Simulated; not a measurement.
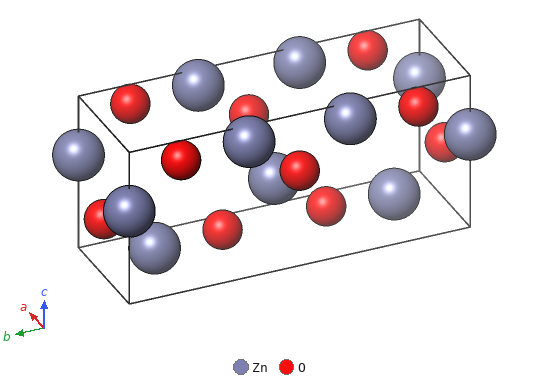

Crystal structure, spheres-only style, seen from a general direction. The edges of the conventional unit cell are marked.

ZnO, space group Pmmn (No. 59), a = 3.35 Å, b = 10.15 Å, c = 4.75 Å, α = 90.00°, β = 90.00°, γ = 90.00°.

The numbers come from DFT PBE, scalar-relativistic, plane waves, PAW, using 420 eV cutoff, an 8×4×6 mesh of k-points, Gaussian smearing of 0.02 eV, no spin polarisation.

Is it conducting or gapped at this level?

Answer. A semiconductor at this level, with a gap of 0.87 eV on the k-mesh (the true edges may lie between mesh points, so the gap can be somewhat smaller).

Provenance: a structure type filled with these elements by a generator (whether the compound takes this form wasn't checked). The picture shows the end point of a geometry optimisation with the program, DFT PBE, scalar-relativistic, plane waves, PAW.

Time and hardware: the PBE cell relaxation behind this (12 atoms in its input) took 3.7 min of wall time on one thread of Intel Xeon Platinum 8259CL (Skylake/Cascade Lake), with a peak memory of 0.75 GiB. The host was shared, and the program was a development build.
